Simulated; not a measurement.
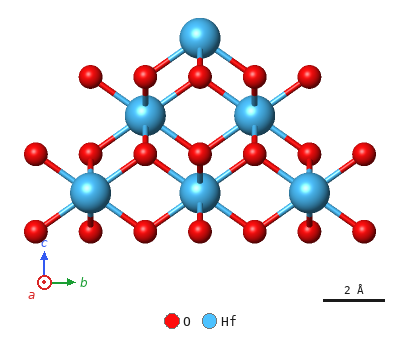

This is the input geometry for a relaxation of a slab of composition HfO₂ (cut from the Fm-3m phase). Style: ball-and-stick. Shown: the atoms within 5.8 Å of the atom that moves most (axes of the 2 × 2 repeat of the cell, outlined in the plane, without the vacuum), along the a axis.

The slab is the (1 0 0) face of HfO2.

All numbers below come from an electronic-structure code, DFT PBE, scalar-relativistic, plane waves, PAW.

The input:
```yaml
crystal:
  lattice:
    - [3.6045556804, 0.0, 0.0]
    - [0.0, 3.6045556804, 0.0]
    - [0.0, 0.0, 23.9208201766]
  atoms:
    - { symbol: O, position: [0.5, 0.0, 0.3135343999] }
    - { symbol: O, position: [0.0, 0.5, 0.3135343999] }
    - { symbol: Hf, position: [0.5, 0.5, 0.3668102857] }
    - { symbol: O, position: [0.0, 0.5, 0.4200861714] }
    - { symbol: O, position: [0.5, 0.0, 0.4200861714] }
    - { symbol: Hf, position: [0.0, 0.0, 0.4733620571] }
    - { symbol: O, position: [0.5, 0.0, 0.5266379429] }
    - { symbol: O, position: [0.0, 0.5, 0.5266379429] }
    - { symbol: Hf, position: [0.5, 0.5, 0.5799138286] }
    - { symbol: O, position: [0.0, 0.5, 0.6331897143] }
    - { symbol: O, position: [0.5, 0.0, 0.6331897143] }
    - { symbol: Hf, position: [0.0, 0.0, 0.6864656001] }
basis:
  ecutwfc: 420
kpoints:
  mp_grid: { grid: [7, 7, 1] }
hamiltonian:
  xc: pbe
scf:
  occupations: { method: gaussian, width: 0.05 }
output:
  forces: true
  eigenvalues: true
relax:
  adjacent_minimum: "off"
  f_tol: 0.02
  max_steps: 60
efield:
  axis: 3
  dipole_correction: true
  ramp_width: 0.04
```

Command:
```bash
dft run input.yaml --threads 2 --pin off --max-ram 5120MiB --backend cpu --events-out ev --progress --plain --runs-dir out
```

Where does the relaxation end?

Answer. Over 6 geometry steps the energy falls by 2.093 eV per cell of the calculation. Largest force component: 2.7 eV/Å at the start, 0.014 eV/Å at the end. Hf3 moves most relative to the structure's centre: 0.32 Å along the normal (−c). By element the largest moves are Hf 0.32 Å, O 0.22 Å. The cell doesn't change. Near-neighbour distances that change, for instance: Hf3–O4 2.207 → 2.454 Å, O1–Hf3 2.207 → 2.039 Å, O4–Hf6 2.207 → 2.048 Å. Bond angles that change, for instance: Hf3–O4–Hf3 109.5° → 94.5°, Hf3–O1–Hf3 109.5° → 124.2°, Hf6–O4–Hf6 109.5° → 123.3°.

The structure at the end:

```xyz
12
Lattice="3.6046 0.0000 0.0000 0.0000 3.6046 0.0000 0.0000 0.0000 23.9208" Properties=species:S:1:pos:R:3 pbc="T T T"
O     1.8023    0.0000    7.4981
O     0.0000    1.8023    7.4981
Hf    1.8023    1.8023    8.4523
O     0.0000    1.8023   10.1180
O     1.8023    0.0000   10.1180
Hf    0.0000    0.0000   11.0910
O     1.8023    0.0000   12.7435
O     0.0000    1.8023   12.7435
Hf    1.8023    1.8023   13.7169
O     0.0000    1.8023   15.3664
O     1.8023    0.0000   15.3664
Hf    0.0000    0.0000   16.2639
```

After the run, drawn alike:

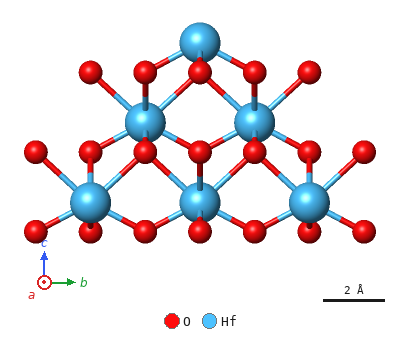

A run of the PBE relaxation behind this (12 atoms in its input) took 3.1 min on 2 threads of Arm Neoverse V1, with a peak memory of 0.74 GiB. The host was shared with other jobs. The program was a development build.
